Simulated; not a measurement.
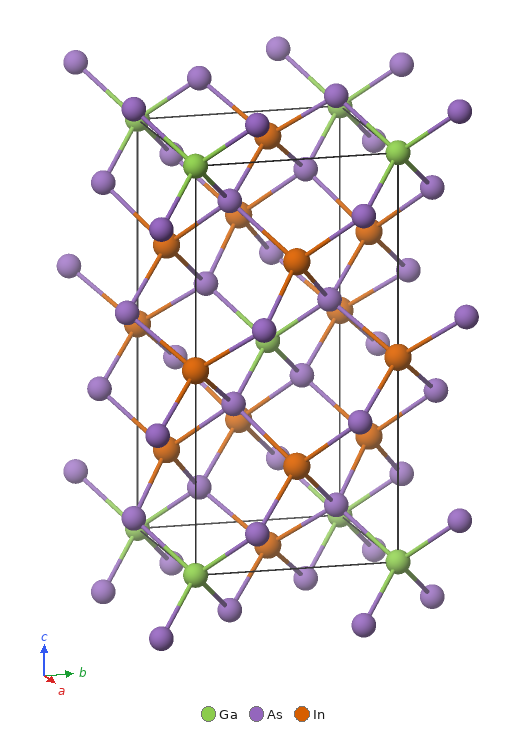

View slightly off an axis, drawn as a ball-and-stick model. Thin lines show the conventional unit cell, with boundary atoms drawn in all their periodic places. Some neighbours outside the box are added.

In3GaAs4, space group I-42m (No. 121), a = 6.00 Å, b = 6.00 Å, c = 11.98 Å, α = 90.00°, β = 90.00°, γ = 90.00°.

Results below were computed with an electronic-structure code, difference of finished runs, DFT, HSE06, plane waves, PAW; the settings were plane waves up to 420 eV.

> What is the electronic character?

A semiconductor at this level, with a gap of 0.52 eV.

Source of the structure: a structure type filled with these elements by a generator (whether the compound takes this form wasn't checked). Earlier steps of the study may have refined or changed the cell and positions. It was run through an electronic-structure code as a DFT input.
